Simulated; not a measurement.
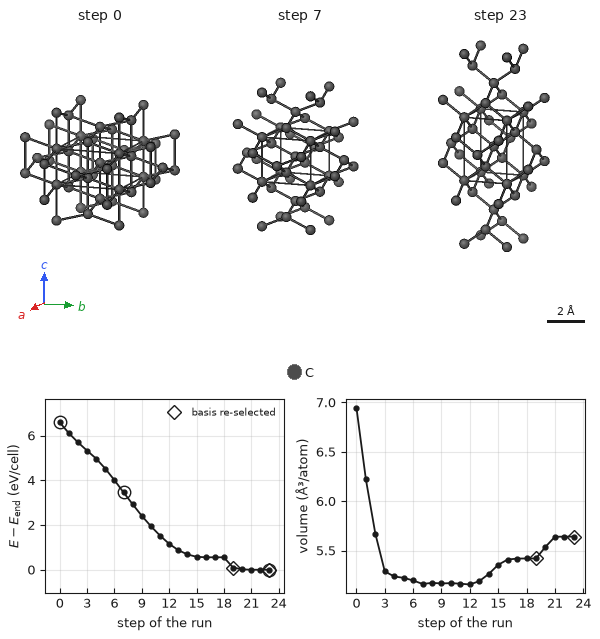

Frames of a relaxation of crystalline C (a generated structure, set up in I4_1/amd), marked on the history of the run. A ball-and-stick model of the conventional cell (2 times the calculation's cell), seen slightly off an axis. Lengths and directions refer to the drawn axes.

Phase: beta-Sn type.

Level of theory: DFT, r2SCAN, plane waves (500 eV) with PAW, scalar-relativistic.

Input file:
```yaml
crystal:
  lattice:
    - [-1.8529167617, 1.8529167617, 1.0116925519]
    - [1.8529167617, -1.8529167617, 1.0116925519]
    - [1.8529167617, 1.8529167617, -1.0116925519]
  atoms:
    - { symbol: C, position: [0.0, 0.0, 0.0] }
    - { symbol: C, position: [0.75, 0.25, 0.5] }
hamiltonian:
  xc: r2scan
  pseudopotentials:
    kind: paw
    paw:
      C: "pseudopotentials/C.paw"
basis:
  ecutwfc: 500
  fft_grid_basis: typed
kpoints:
  mp_grid: { grid: [17, 17, 12], shift: [0, 0, 0] }
magnetization:
  spin_polarized: false
scf:
  occupations: { method: fermi_dirac, width: 0.1 }
relax:
  max_steps: 60
  f_tol: 0.01
  cell: {}
```

Run as
```bash
dft run input.yaml --threads 1 --pin off --max-ram 3584MiB --backend cpu --events-out ev --progress --plain --runs-dir out
```

> Describe the path.

The atoms keep their places relative to the cell (all moves are under 0.005 Å). Cell: a = b 3.706 → 2.518 Å (−32.1 %), c 2.023 → 3.560 Å (+76.0 %). Volume −18.8 %. Near-neighbour distances that change, for instance: C1–C1 2.023 → 3.560 Å, C1–C2 1.921 → 1.542 Å. Among the angles between lasting bonds that change: C2–C1–C2 149.5° → 109.5°, C2–C1–C2 94.0° → 109.5°. The space group (tolerance 0.01 Å) goes from I4_1/amd (No. 141) to Fd-3m (No. 227). After 21 accepted moves (23 points after the start) the energy has fallen by 6.587 eV per cell of the calculation. Largest force component: 0.0095 eV/Å at the start, 0.00016 eV/Å at the end. Pressure: −46.96 GPa at the start and −0.01 GPa at the end. At 2 points the geometry stayed and the basis and grid were re-selected for the new cell (energy shift of 0.456 eV per cell of the calculation at most each time). Energy changes below include the shifts from bases selected anew. From step 0 to 7: volume −25.7 %, energy −3.128 eV per cell of the calculation. From step 7 to 23: volume +9.3 %, energy −3.458 eV per cell of the calculation.

| step | E − E(0), meV/atom | largest force component, eV/Å | pressure, GPa | volume, Å³/atom | note |
| --- | --- | --- | --- | --- | --- |
| 0 | 0.00 | 0.0095 | -46.96 | 6.947 |  |
| 1 | -239.13 | 0.0282 | -34.02 | 6.221 |  |
| 2 | -445.08 | 0.0308 | -11.75 | 5.671 |  |
| 3 | -630.54 | 0.0363 | 19.61 | 5.289 |  |
| 4 | -809.77 | 0.0095 | 28.53 | 5.238 |  |
| 5 | -1033.82 | 0.0086 | 33.47 | 5.224 |  |
| 6 | -1290.58 | 0.0327 | 38.96 | 5.197 |  |
| 7 | -1564.10 | 0.0658 | 44.08 | 5.162 |  |
| 8 | -1829.24 | 0.0885 | 43.08 | 5.173 |  |
| 9 | -2087.89 | 0.0867 | 43.24 | 5.167 |  |
| 10 | -2320.01 | 0.1084 | 41.71 | 5.170 |  |
| 11 | -2529.71 | 0.1982 | 40.64 | 5.164 |  |
| 12 | -2713.75 | 0.1730 | 39.20 | 5.157 |  |
| 13 | -2854.53 | 0.1350 | 32.48 | 5.190 |  |
| 14 | -2950.72 | 0.0853 | 21.41 | 5.263 |  |
| 15 | -3003.28 | 0.0329 | 8.62 | 5.356 |  |
| 16 | -3014.66 | 0.0038 | 1.04 | 5.409 |  |
| 17 | -3014.69 | 0.0001 | 0.13 | 5.419 |  |
| 18 | -3014.69 | 0.0001 | 0.01 | 5.420 |  |
| 19 | -3242.93 | 0.0002 | 19.46 | 5.420 | same geometry, new basis |
| 20 | -3283.76 | 0.0003 | 8.69 | 5.537 |  |
| 21 | -3293.21 | 0.0001 | 0.12 | 5.640 |  |
| 22 | -3293.22 | 0.0002 | -0.01 | 5.641 |  |
| 23 | -3293.34 | 0.0002 | -0.01 | 5.641 | same geometry, new basis |

Run time: the r2SCAN relaxation behind this (2 atoms in its input) needed 6.4 min (wall time) on one thread of Intel Xeon Platinum 8259CL (Skylake/Cascade Lake). The host was shared, and the program was a development build.
